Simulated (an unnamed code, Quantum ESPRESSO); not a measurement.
# honeycomb GaN, layer by layer, part 6 of 7

Aim: screening, gap and ionisation potential of honeycomb GaN against the number of layers.

Quantum ESPRESSO 7.5; plane-wave DFT, PBE, PseudoDojo norm-conserving pseudopotentials; geometry by the unnamed code with PAW datasets.

So far. Step 13 (Electrostatic potential, 2 layers): The slope in the vacuum is 0.100 eV/Å for an applied 0.10 V/Å, as it should be. Step 14 (Bands along a path, 2 layers: no field): Along this path the valence top lies between K and Γ and the conduction bottom at Γ.

### Step 16. Relaxation with the unnamed code, 3 layers

Level of this step: plane-wave DFT, PBE-D3(BJ), unnamed-code PAW (unnamed code).

System of this step: honeycomb GaN, 3 layers, AA' stacking. The cell holds 6 atoms: 3 N and 3 Ga. Cell: a = 3.210 Å, b = 3.210 Å, c = 23.600 Å, α = 90.0°, β = 90.0°, γ = 120.0°. It derives from GaN. Vacuum lies along c.

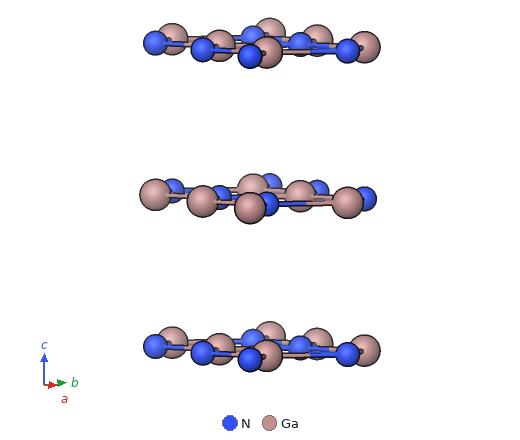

The cell of this step (nitrogen blue, gallium pink). 3×2×1 cells are drawn.

Contents of input.yaml:

```yaml
crystal:
  lattice:
    - [3.21, 0.0, 0.0]
    - [-1.605, 2.7799415461, 0.0]
    - [0.0, 0.0, 23.6]
  atoms:
    - { symbol: "N", position: [0.6666666667, 0.3333333333, 0.3601694915] }
    - { symbol: Ga, position: [0.3333333333, 0.6666666667, 0.3601694915] }
    - { symbol: "N", position: [0.3333333333, 0.6666666667, 0.5] }
    - { symbol: Ga, position: [0.6666666667, 0.3333333333, 0.5] }
    - { symbol: "N", position: [0.6666666667, 0.3333333333, 0.6398305085] }
    - { symbol: Ga, position: [0.3333333333, 0.6666666667, 0.6398305085] }
kpoints:
  mp_grid: { grid: [12, 12, 1] }
hamiltonian:
  xc: pbe
  dispersion: d3bj
scf:
  occupations: { method: fermi_dirac, width: 0.05 }
  convergence: { dr2_threshold: 1.0e-08 }
efield:
  axis: 3
  dipole_correction: true
  ramp_position: 0.97
  ramp_width: 0.04
relax:
  f_tol: 0.01
  cell: { fix: [c, alpha, beta] }
output:
  write_potential: true
  write_density: true
  volumetric_format: npy
```

Launch:

```console
> dft run input.yaml --threads 4 --pin off --max-ram 8192MiB --backend cpu --events-out ev --progress --plain --runs-dir out
```

Numbers of over 12 decimals in the logs are rounded to 6 here.

Output:

```text
[...]
Crystal: 6 atoms, lattice volume = 210.597 Å³
Basis set: ecut = 420 eV, 4183 PW (Γ), exchange–correlation on 48×48×320 points (8 copies of the dense FFT grid, shifted against one another)
Bands: 33, of which v1, the nominal top of the filled ones, is band 27 counted from 1 (26 counted from 0)
Symmetry: 6 space group operations
k-points: 19 of 144 (time reversal used)
[...]
SCF iter   1: F=—  HF=-12502.748536 eV  |F-HF|=—  |Δ(HF+E_count)|=         —  Δρ=2.09e-3  dr2=4.23e-2  ethr=1.77e-3  p=-0.000 e·Å  D=-1.89e-4 V/Å  ΔV_dip=0.00 eV  dr2_dipole=1.60e-7  V_vac-E_F(+/−)=3.77/3.76 eV  ⟨swp⟩=6.8  Hψ=2686  notcnv=0
[...]
SCF iter  10: F=-12502.740859 eV  HF=-12502.740859 eV  |F-HF|=2.99e-9  |Δ(HF+E_count)|=   1.46e-8  Δρ=8.33e-7  dr2=1.47e-9  ethr=1.85e-11  p=0.000 e·Å  D=1.01e-5 V/Å  ΔV_dip=-0.00 eV  dr2_dipole=8.90e-12  V_vac-E_F(+/−)=4.28/4.28 eV  ⟨swp⟩=8.0  Hψ=3858  notcnv=0
SCF 1 converged in 10 iterations: F = -12502.740859 eV  dr2 = 1.47e-9
[...]
relax step   1: F+E_penalty+E_count = -12502.74085931 eV  Δ(F+E_penalty+E_count) = +0.000e0 eV  max|allowed force component| = 2.237e-1 eV/Å  Δτ_max = 0.0000 Å  P = -0.222 GPa  Ω = 210.597 Å³  fix = [c, alpha, beta]  reactions: c -1.193 GPa  (10 SCF iters, accepted)
Crystal: 6 atoms, lattice volume = 210.835 Å³
[...]
SCF iter  11: F=-12502.834241 eV  HF=-12502.834241 eV  |F-HF|=1.58e-9  |Δ(HF+E_count)|=   1.02e-8  Δρ=8.98e-7  dr2=2.83e-9  ethr=1.85e-11  p=-0.000 e·Å  D=-7.03e-6 V/Å  ΔV_dip=0.00 eV  dr2_dipole=7.47e-10  V_vac-E_F(+/−)=4.36/4.36 eV  ⟨swp⟩=6.6  Hψ=4041  notcnv=0
SCF 2 converged in 11 iterations: F = -12502.834241 eV  dr2 = 2.83e-9
relax step   2: F+E_penalty+E_count = -12502.83424102 eV  Δ(F+E_penalty+E_count) = -9.338e-2 eV  max|allowed force component| = 1.596e-1 eV/Å  Δτ_max = 0.1948 Å  P = -0.097 GPa  Ω = 210.835 Å³  energy of the carried Pulay correction = -2.288e-4 eV  fix = [c, alpha, beta]  reactions: c -1.245 GPa  (11 SCF iters, accepted)
Crystal: 6 atoms, lattice volume = 211.255 Å³
[...]
SCF iter  11: F=-12502.938097 eV  HF=-12502.938097 eV  |F-HF|=2.62e-9  |Δ(HF+E_count)|=   6.92e-9  Δρ=1.62e-6  dr2=3.59e-9  ethr=1.85e-11  p=0.000 e·Å  D=1.13e-5 V/Å  ΔV_dip=-0.00 eV  dr2_dipole=8.54e-11  V_vac-E_F(+/−)=4.33/4.33 eV  ⟨swp⟩=8.5  Hψ=4181  notcnv=0
SCF 3 converged in 11 iterations: F = -12502.938097 eV  dr2 = 3.59e-9
[...]
relax step   3: F+E_penalty+E_count = -12502.93809694 eV  Δ(F+E_penalty+E_count) = -1.039e-1 eV  max|allowed force component| = 1.670e-1 eV/Å  Δτ_max = 0.1950 Å  P = +0.133 GPa  Ω = 211.255 Å³  energy of the carried Pulay correction = -6.319e-4 eV  fix = [c, alpha, beta]  reactions: c -1.208 GPa  (11 SCF iters, accepted)
[... from here on, the SCF cycles and remarks between the steps are left out ...]
relax step   4: F+E_penalty+E_count = -12503.04228998 eV  Δ(F+E_penalty+E_count) = -1.042e-1 eV  max|allowed force component| = 1.583e-1 eV/Å  Δτ_max = 0.1948 Å  P = +0.498 GPa  Ω = 211.983 Å³  energy of the carried Pulay correction = -1.330e-3 eV  fix = [c, alpha, beta]  reactions: c -1.011 GPa  (11 SCF iters, accepted)
relax step   5: F+E_penalty+E_count = -12503.13089437 eV  Δ(F+E_penalty+E_count) = -8.860e-2 eV  max|allowed force component| = 1.312e-1 eV/Å  Δτ_max = 0.1950 Å  P = -1.018 GPa  Ω = 218.975 Å³  energy of the carried Pulay correction = -7.909e-3 eV  fix = [c, alpha, beta]  reactions: c -0.984 GPa  (12 SCF iters, accepted)
relax step   6: F+E_penalty+E_count = -12503.14770955 eV  Δ(F+E_penalty+E_count) = -1.682e-2 eV  max|allowed force component| = 1.833e-1 eV/Å  Δτ_max = 0.1949 Å  P = +1.315 GPa  Ω = 217.144 Å³  energy of the carried Pulay correction = -6.207e-3 eV  fix = [c, alpha, beta]  reactions: c +0.793 GPa  (11 SCF iters, accepted)
relax step   7: F+E_penalty+E_count = -12503.16729117 eV  Δ(F+E_penalty+E_count) = -1.958e-2 eV  max|allowed force component| = 3.859e-2 eV/Å  Δτ_max = 0.0746 Å  P = -0.289 GPa  Ω = 219.659 Å³  energy of the carried Pulay correction = -8.541e-3 eV  fix = [c, alpha, beta]  reactions: c -0.258 GPa  (10 SCF iters, accepted)
relax step   8: F+E_penalty+E_count = -12503.16897199 eV  Δ(F+E_penalty+E_count) = -1.681e-3 eV  max|allowed force component| = 7.839e-3 eV/Å  Δτ_max = 0.0200 Å  P = -0.019 GPa  Ω = 219.374 Å³  energy of the carried Pulay correction = -8.278e-3 eV  fix = [c, alpha, beta]  reactions: c -0.058 GPa  (9 SCF iters, accepted)
relax step   9: F+E_penalty+E_count = -12503.17889926 eV  Δ(F+E_penalty+E_count) = -9.927e-3 eV  max|allowed force component| = 7.928e-3 eV/Å  Δτ_max = 0.0000 Å  P = +0.045 GPa  Ω = 219.374 Å³  fix = [c, alpha, beta]  reactions: c -0.011 GPa  stress off target by 7.24e-2 GPa on what of the cell is left free  SCF on the basis re-selected at this cell (its energy is not comparable with the rows above)  (9 SCF iters)
relax step  10: F+E_penalty+E_count = -12503.17876255 eV  Δ(F+E_penalty+E_count) = +1.367e-4 eV  max|allowed force component| = 7.855e-4 eV/Å  Δτ_max = 0.0035 Å  P = -0.001 GPa  Ω = 219.601 Å³  energy of the carried Pulay correction = -2.058e-4 eV  fix = [c, alpha, beta]  reactions: c -0.007 GPa  (8 SCF iters, accepted)
[...]
SCF iter   3: F=-12503.178892 eV  HF=-12503.178892 eV  |F-HF|=1.00e-10  |Δ(HF+E_count)|=  5.89e-10  Δρ=7.97e-7  dr2=6.45e-10  ethr=4.28e-12  p=-0.000 e·Å  D=-2.22e-6 V/Å  ΔV_dip=0.00 eV  dr2_dipole=9.05e-11  V_vac-E_F(+/−)=4.23/4.23 eV  ⟨swp⟩=7.0  Hψ=4160  notcnv=0
SCF 11 converged in 3 iterations: F = -12503.178892 eV  dr2 = 6.45e-10
relax step  11: F+E_penalty+E_count = -12503.17889218 eV  Δ(F+E_penalty+E_count) = -1.296e-4 eV  max|allowed force component| = 8.217e-4 eV/Å  Δτ_max = 0.0000 Å  P = -0.001 GPa  Ω = 219.601 Å³  fix = [c, alpha, beta]  reactions: c -0.007 GPa  stress off target by 2.34e-3 GPa on what of the cell is left free  SCF on the basis re-selected at this cell (its energy is not comparable with the rows above)  (3 SCF iters)
[...]
SCF converged after 3 iterations
Free energy (F): -12503.178892 eV
[...]
Internal energy: -12503.178892 eV  (E = F + TS)
E sigma→0 (E₀):  -12503.178892 eV
Fermi energy:    0.437058 eV
Dipole field:    D = 0.000010 V/Å  (p = 0.000012 e·Å, saw-weighted, corrected)
Work function:   Φ+ = 4.2256 eV   Φ− = 4.2259 eV
[...]
--- Forces (eV/Å), atoms counted from 1 ---
  atom   1  N      0.00000000    -0.00000000     0.00009254
  atom   2  Ga     0.00000000     0.00000000     0.00082044
  atom   3  N      0.00000000    -0.00000000    -0.00011608
  atom   4  Ga     0.00000000    -0.00000000     0.00010095
  atom   5  N      0.00000000    -0.00000000    -0.00021238
  atom   6  Ga     0.00000000     0.00000000    -0.00069276
  max |Σ_I F_I| component: 7.29e-6 eV/Å
--- Stress (GPa, compression-positive) ---
        0.002339       0.000000      -0.000000
        0.000000       0.002339       0.000000
       -0.000000       0.000000      -0.006822
  P = ⅓ Tr σ = -0.0007 GPa (-0.007 kbar)
--- Band table (eV; the first three rows and the last of 19) ---
  k-point 0: bands = [... 23 lower, -1.2696, -1.2696, -1.0265, -1.0265, 1.3080, 2.5771, 2.7833, 4.2552, ... 2 higher]
  k-point 1: bands = [... 23 lower, -1.5850, -1.4025, -1.1294, -0.8693, 1.8276, 2.8050, 3.1980, 4.3781, ... 2 higher]
  k-point 2: bands = [... 23 lower, -2.1428, -1.7446, -1.4076, -0.6770, 2.7165, 3.2395, 3.9767, 4.7212, ... 2 higher]
  k-point 18: bands = [... 23 lower, -4.2069, -1.9451, -1.8064, -0.6661, 4.7773, 5.5321, 6.6435, 6.6732, ... 2 higher]
--- Relaxed structure (9 steps of the walk, 9 accepted, 2 SCFs on fresh bases) ---
[...]
cell:  # Å, volume = 219.6009 Å³
    - [3.277900, 5.025622718269478e-18, 0]
    - [-1.638950, 2.838745, 0]
    - [0, 0, 23.6]
  atoms:
    - { symbol: N, position: [0.666667, 0.333333, 0.397028] }
    - { symbol: Ga, position: [0.333333, 0.666667, 0.399158] }
    - { symbol: N, position: [0.333333, 0.666667, 0.500000] }
    - { symbol: Ga, position: [0.666667, 0.333333, 0.500000] }
    - { symbol: N, position: [0.666667, 0.333333, 0.602973] }
    - { symbol: Ga, position: [0.333333, 0.666667, 0.600841] }
```

Elapsed: 45 s, on 4 threads of Arm Neoverse V1, shared host; peak memory 0.54 GiB; 2.9 min of CPU time.

The steps of the relaxation:

| step | energy less that of the first step (eV) | largest force component (eV/Å) | pressure (GPa) | volume (Å³) |
| --- | --- | --- | --- | --- |
| 1 | 0.0000 | 0.2237 | -0.22 | 210.60 |
| 2 | -0.0934 | 0.1596 | -0.10 | 210.84 |
| 3 | -0.1972 | 0.1670 | 0.13 | 211.25 |
| 4 | -0.3014 | 0.1583 | 0.50 | 211.98 |
| 5 | -0.3900 | 0.1312 | -1.02 | 218.97 |
| 6 | -0.4069 | 0.1833 | 1.31 | 217.14 |
| 7 | -0.4264 | 0.0386 | -0.29 | 219.66 |
| 8 | -0.4281 | 0.0078 | -0.02 | 219.37 |
| 9* | -0.4380 | 0.0079 | 0.04 | 219.37 |
| 10 | -0.4379 | 0.0008 | 0.00 | 219.60 |
| 11* | -0.4380 | 0.0008 | 0.00 | 219.60 |

Relaxation steps marked * repeat the geometry before them on a plane-wave basis chosen anew for their cell, so energy and pressure can jump there.

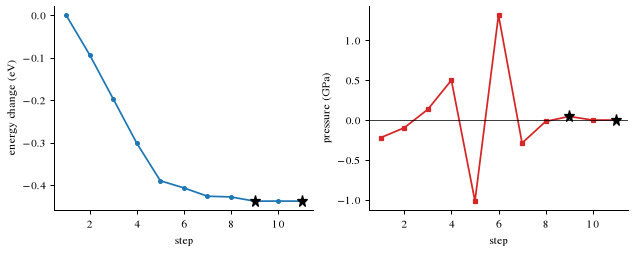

Energy and pressure along the relaxation. Stars mark steps on a basis chosen anew.

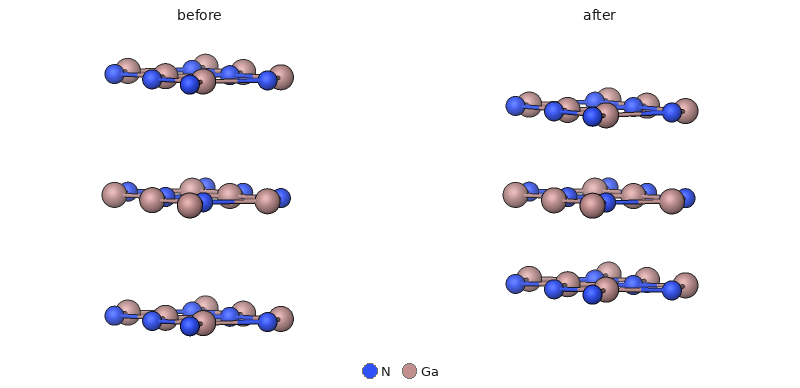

Before and after, at one scale.

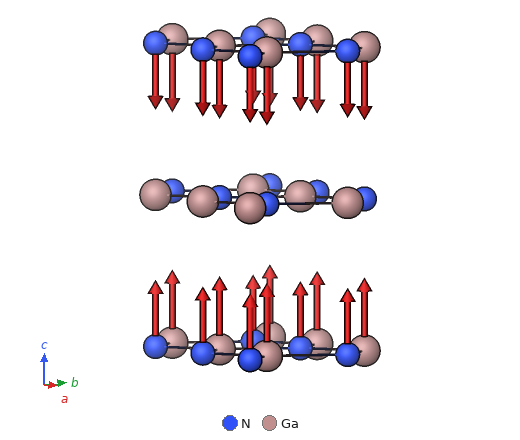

Displacements in the relaxation, exaggerated, measured against the changing cell; the longest in the cell stands for 0.92 Å. 3×2×1 cells are drawn.

| cell as run | before | after | change |
| --- | --- | --- | --- |
| a (Å) | 3.210 | 3.278 | +2.1 % |
| b (Å) | 3.210 | 3.278 | +2.1 % |

The atoms that moved most (Å, along periodic axes as changes of fractional coordinates times the final cell, across vacuum about the mean position):

| atom | dx | dy | dz | length |
| --- | --- | --- | --- | --- |
| Ga6 | 0.000 | 0.000 | -0.920 | 0.920 |
| Ga2 | 0.000 | 0.000 | 0.920 | 0.920 |
| N1 | 0.000 | 0.000 | 0.870 | 0.870 |
| N5 | 0.000 | 0.000 | -0.870 | 0.870 |

The relaxed structure:

```xyz
6
Lattice="3.2779 0.0000 0.0000 -1.6390 2.8387 0.0000 0.0000 0.0000 23.6000" Properties=species:S:1:pos:R:3
N     1.6390    0.9462    9.3699
Ga    0.0000    1.8925    9.4201
N     0.0000    1.8925   11.8000
Ga    1.6390    0.9462   11.8000
N     1.6390    0.9462   14.2302
Ga    0.0000    1.8925   14.1799
```

This step gave:

- free energy: -12503.1789 eV
- Fermi energy: 0.4371 eV
- gap by band count: 1.912 eV
- dipole along the normal: 1.21e-5 e·Å
- vacuum level at the upper face over a Fermi level inside the gap: 4.226 eV
- vacuum level at the lower face over a Fermi level inside the gap: 4.226 eV

### Step 17. SCF with pw.x, 3 layers: no field

Level of this step: plane-wave DFT, PBE, PseudoDojo norm-conserving pseudopotentials (Quantum ESPRESSO 7.5).

Contents of n3.f0.in:

```
&control
  prefix = 'n3.f0'
  outdir = './out'
  pseudo_dir = './pseudo'
  calculation = 'scf'
  tprnfor = .true.
  tefield = .true.
  dipfield = .true.
/
&system
  ibrav = 0
  nat = 6
  ntyp = 2
  ecutwfc = 72
  ecutrho = 288
  occupations = 'smearing'
  smearing = 'fd'
  degauss = 0.004
  edir = 3
  emaxpos = 0.97
  eopreg = 0.04
  eamp = 0.0
  nbnd = 31
/
&electrons
  conv_thr = 1e-09
  mixing_beta = 0.4
  electron_maxstep = 120
  mixing_mode = 'plain'
/
ATOMIC_SPECIES
  N   14.0070  N.dojo-sr-pbe-0.4.1-standard.upf
  Ga  69.7230  Ga.dojo-sr-pbe-0.4.1-standard.upf
CELL_PARAMETERS angstrom
  3.27790017777617 0.00000000000000 0.00000000000000
  -1.63895008888808 2.83874482502369 0.00000000000000
  0.00000000000000 0.00000000000000 23.60000000000000
ATOMIC_POSITIONS crystal
  N   0.666666666667 0.333333333333 0.397027592442
  Ga  0.333333333333 0.666666666667 0.399158320625
  N   0.333333333333 0.666666666667 0.500000251139
  Ga  0.666666666667 0.333333333333 0.499999768210
  N   0.666666666667 0.333333333333 0.602972766676
  Ga  0.333333333333 0.666666666667 0.600841300908
K_POINTS automatic
  12 12 1 0 0 0
```

Launch:

```console
> OMP_NUM_THREADS=1 mpirun -n 4 pw.x -nk 4 -in n3.f0.in > n3.f0.out
```

Output:

```text
[banner, memory and clock lines left out]
Program PWSCF v.7.5 starts
[...]
number of electrons       =        54.00
     number of Kohn-Sham states=           31
     kinetic-energy cutoff     =      72.0000  Ry
     charge density cutoff     =     288.0000  Ry
[...]
number of k points=    74  Fermi-Dirac smearing, width (Ry)=  0.0040
[...]
Dense  grid:   122329 G-vectors     FFT dimensions: (  36,  36, 243)
[...]
negative rho (up, down):  8.303E-05 0.000E+00
[...]
Starting wfcs are   39 randomized atomic wfcs
[...]
negative rho (up, down):  2.602E-05 0.000E+00
[...]
estimated scf accuracy    <       1.83131658 Ry
[...]
negative rho (up, down):  1.393E-05 0.000E+00
[...]
estimated scf accuracy    <       0.08814300 Ry
[...]
negative rho (up, down):  6.547E-06 0.000E+00
[...]
estimated scf accuracy    <       0.01954006 Ry
[...]
negative rho (up, down):  4.219E-08 0.000E+00
[...]
estimated scf accuracy    <       0.00531543 Ry
[...]
estimated scf accuracy    <       0.00111671 Ry
[...]
estimated scf accuracy    <       0.00024896 Ry
[...]
estimated scf accuracy    <       0.00004985 Ry
[...]
estimated scf accuracy    <       0.00000482 Ry
[...]
estimated scf accuracy    <       0.00000337 Ry
[...]
estimated scf accuracy    <       0.00000024 Ry
[...]
estimated scf accuracy    <       0.00000003 Ry
[...]
estimated scf accuracy    <          1.7E-09 Ry
[...]
Total length         42.8136 bohr
[...]
estimated scf accuracy    <          6.3E-09 Ry
[...]
Computed dipole along edir(3) :
        Dipole               -0.0000 Ry au,         -0.0001 Debye
        Dipole field         -0.0000 Ry au,
        Potential amp.        0.0000 Ry
        Total length         42.8136 bohr
[...]
the Fermi energy is     0.7538 ev
!    total energy              =    -521.15650601 Ry
     estimated scf accuracy    <          1.0E-10 Ry
     smearing contrib. (-TS)   =      -0.00000000 Ry
     internal energy E=F+TS    =    -521.15650601 Ry
[...]
one-electron contribution =   -4266.58354538 Ry
     hartree contribution      =    2163.56361524 Ry
     xc contribution           =    -144.26148067 Ry
     ewald contribution        =    1726.12490480 Ry
     electric field correction =       0.00000000 Ry
     convergence has been achieved in  14 iterations
[...]
Total force =     0.006143     Total SCF correction =     0.000045
[...]
```

Read from the output:

| Property | Result |
| --- | --- |
| free energy | -7090.6955 eV |
| Fermi energy | 0.7538 eV |
| dipole along the normal | -2.08e-5 e·Å |
| valence top, on the run's zero | -0.3087 eV |
| conduction bottom, on the run's zero | 1.628 eV |
| gap by band count | 1.937 eV |

### Step 18. Potential by pp.x, 3 layers

Contents of n3.f0.pot.in:

```
&inputpp
  prefix = 'n3.f0'
  outdir = './out'
  filplot = 'n3.f0.pot.dat'
  plot_num = 11
/
```

Launch:

```console
> OMP_NUM_THREADS=1 mpirun -n 4 pp.x -in n3.f0.pot.in > n3.f0.pot.out
```

Numbers from this step:

| Item | Value |
| --- | --- |
| slope of the potential above | 4.29e-5 eV/Å |
| upper vacuum line continued to the top atoms, over the valence top | 5.271 eV |
| slope of the potential below | -4.15e-5 eV/Å |
| lower vacuum line continued to the bottom atoms, over the valence top | 5.271 eV |
| vacuum level at the upper face over the valence top of the mesh | 5.271 eV |
| vacuum level at the lower face over the valence top of the mesh | 5.271 eV |

### Step 19. Ground state, 3 layers: field 0.1 V/Å

n3.f1.in is the input of step 17 with these lines changed:

```diff
@@ -1,3 +1,3 @@
 &control
-  prefix = 'n3.f0'
+  prefix = 'n3.f1'
   outdir = './out'
@@ -21,3 +21,3 @@
   eopreg = 0.04
-  eamp = 0.0
+  eamp = 0.00194469
   nbnd = 31
@@ -29,2 +29,3 @@
   mixing_mode = 'plain'
+  startingpot = 'file'
 /
```

Launch:

```console
> cp -r out/n3.f0.save out/n3.f1.save
> OMP_NUM_THREADS=1 mpirun -n 4 pw.x -nk 4 -in n3.f1.in > n3.f1.out
```

Output:

```text
[banner, memory and clock lines left out]
Program PWSCF v.7.5 starts
[...]
number of electrons       =        54.00
     number of Kohn-Sham states=           31
     kinetic-energy cutoff     =      72.0000  Ry
     charge density cutoff     =     288.0000  Ry
[...]
number of k points=    74  Fermi-Dirac smearing, width (Ry)=  0.0040
[...]
Dense  grid:   122329 G-vectors     FFT dimensions: (  36,  36, 243)
     The initial density is read from file :
[...]
Starting wfcs are   39 randomized atomic wfcs
[...]
estimated scf accuracy    <       0.00371077 Ry
[...]
estimated scf accuracy    <       0.00855741 Ry
[...]
estimated scf accuracy    <       0.00000561 Ry
[...]
estimated scf accuracy    <       0.00000208 Ry
[...]
estimated scf accuracy    <       0.00000016 Ry
[...]
estimated scf accuracy    <       0.00000008 Ry
[...]
estimated scf accuracy    <       0.00000001 Ry
[...]
estimated scf accuracy    <          4.8E-09 Ry
[...]
Computed dipole along edir(3) :
        Dipole                0.0654 Ry au,          0.1662 Debye
        Dipole field          0.0006 Ry au,
        E field amplitude [Ha a.u.]:  1.9447E-03
        Potential amp.        0.1190 Ry
        Total length         42.8136 bohr
[...]
the Fermi energy is     0.7694 ev
!    total energy              =    -521.15663306 Ry
     estimated scf accuracy    <          2.3E-10 Ry
     smearing contrib. (-TS)   =      -0.00000000 Ry
     internal energy E=F+TS    =    -521.15663306 Ry
[...]
one-electron contribution =   -4266.58106799 Ry
     hartree contribution      =    2163.56119484 Ry
     xc contribution           =    -144.26144667 Ry
     ewald contribution        =    1726.12490480 Ry
     electric field correction =      -0.00021805 Ry
     convergence has been achieved in   9 iterations
[...]
Total force =     0.007357     Total SCF correction =     0.000056
[...]
```

Read from the output:

```
free energy                          : -7090.6972 eV
Fermi energy                         : 0.7694 eV
dipole along the normal              : 0.03460 e·Å
valence top, on the run's zero       : -0.2919 eV
conduction bottom, on the run's zero : 1.643 eV
gap by band count                    : 1.935 eV
```

### Step 20. Potential by pp.x, 3 layers

Contents of n3.f1.pot.in:

```
&inputpp
  prefix = 'n3.f1'
  outdir = './out'
  filplot = 'n3.f1.pot.dat'
  plot_num = 11
/
```

Launch:

```console
> OMP_NUM_THREADS=1 mpirun -n 4 pp.x -in n3.f1.pot.in > n3.f1.pot.out
```

Numbers from this step:

| Quantity | Value |
| --- | --- |
| slope of the potential above | 0.1000 eV/Å |
| upper vacuum line continued to the top atoms, over the valence top | 5.178 eV |
| slope of the potential below | 0.09995 eV/Å |
| lower vacuum line continued to the bottom atoms, over the valence top | 5.365 eV |

The slope in the vacuum is 0.100 eV/Å for an applied 0.10 V/Å, as it should be.

(Part 6 of 7 ends here.)

[Logs are printed without paths, hosts, clocks, repeated set-up lines and the standing remarks that a program may print on its own settings, such as how far it seeks lower states.]

[Hosts, paths, dates, database ids (printed as entryN), source tags and the programs' standing remarks are cut or masked in the printed files.]

[Maps of the electrostatic potential energy from the unnamed code leave out the sawtooth potential of an applied field or a dipole correction, so their vacuum need not be flat; planar profiles and work functions include it.]
